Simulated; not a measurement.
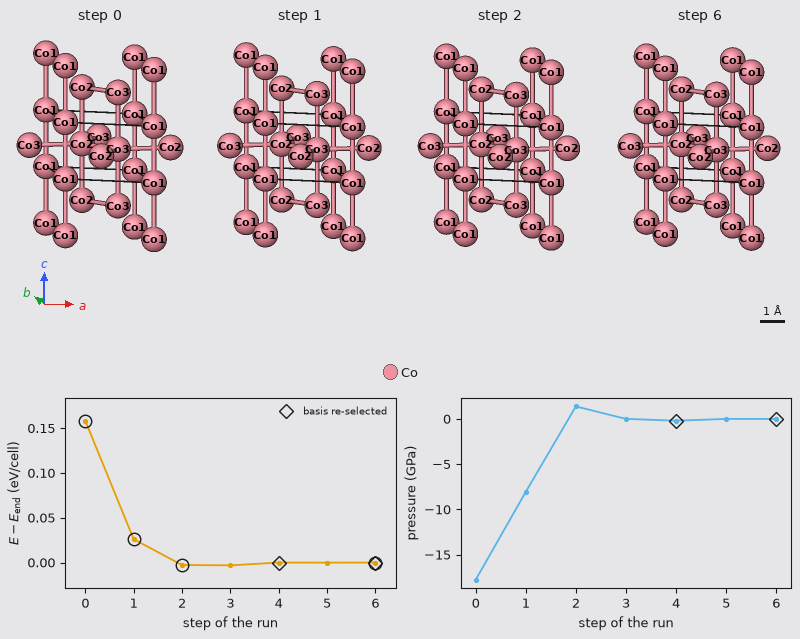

Frames of a relaxation of a crystal of Co (a generated structure, set up in P6/mmm), marked on the history of the run. The picture is a ball-and-stick view of the cell of the calculation, seen slightly off an axis.

Phase: omega (AlB2-type).

All numbers below come from DFT, LDA (PW92), plane waves (420 eV) with PAW, scalar-relativistic.

Input file:
```yaml
crystal:
  lattice:
    - [3.9701439143, 0.0, 0.0]
    - [-1.9850719572, 3.4382454865, 0.0]
    - [0.0, 0.0, 2.4336982195]
  atoms:
    - { symbol: Co, position: [0.0, 0.0, 0.0], spin: 1.7 }
    - { symbol: Co, position: [0.3333333333, 0.6666666667, 0.5], spin: 1.7 }
    - { symbol: Co, position: [0.6666666667, 0.3333333333, 0.5], spin: 1.7 }
hamiltonian:
  xc: lda
  pseudopotentials:
    kind: paw
    paw:
      Co: "pseudopotentials/Co.paw"
basis:
  ecutwfc: 420
  fft_grid_basis: typed
kpoints:
  mp_grid: { grid: [9, 9, 13], shift: [0, 0, 0] }
magnetization:
  spin_polarized: true
scf:
  occupations: { method: fermi_dirac, width: 0.05 }
relax:
  max_steps: 60
  f_tol: 0.01
  cell: {}
```

Q: Describe the path.

A: The atoms keep their places relative to the cell (all moves are under 0.005 Å). Cell: a = b 3.970 → 3.856 Å (−2.9 %), c 2.434 → 2.377 Å (−2.3 %). Volume −7.9 %. Near-neighbour distances that change, for instance: Co2–Co3 2.292 → 2.226 Å, Co1–Co1 2.434 → 2.377 Å. The space group stays P6/mmm (No. 191). After 4 accepted moves (6 points after the start) the energy has fallen by 0.158 eV per cell of the calculation. All forces vanish by symmetry, so only the cell relaxes. Pressure: −17.76 GPa at the start and 0.00 GPa at the end. The SCF was repeated twice at an unchanged geometry on a basis and grid sized afresh for the cell, which shifted the energy by 3.1 meV per cell of the calculation at most. The program noted that a PAW file was made for another functional than the run's. Energy changes below include the shifts from bases selected anew. From step 0 to 1: volume −4.7 %, energy −0.132 eV per cell of the calculation. From step 1 to 2: volume −3.8 %, energy −28.8 meV per cell of the calculation. From step 2 to 6: volume +0.4 %, energy +2.7 meV per cell of the calculation.

| step | E − E(0), meV/atom | pressure, GPa | volume, Å³/atom | note |
| --- | --- | --- | --- | --- |
| 0 | 0.00 | -17.76 | 11.074 |  |
| 1 | -44.05 | -8.05 | 10.551 |  |
| 2 | -53.65 | 1.38 | 10.154 |  |
| 3 | -53.78 | 0.01 | 10.207 |  |
| 4 | -52.75 | -0.19 | 10.207 | same geometry, new basis |
| 5 | -52.77 | 0.01 | 10.199 |  |
| 6 | -52.75 | 0.00 | 10.199 | same geometry, new basis |

Run time: the run behind this (3 atoms in its input) took 47 s (wall time) on 2 threads (processor not recorded). The program was a development build.
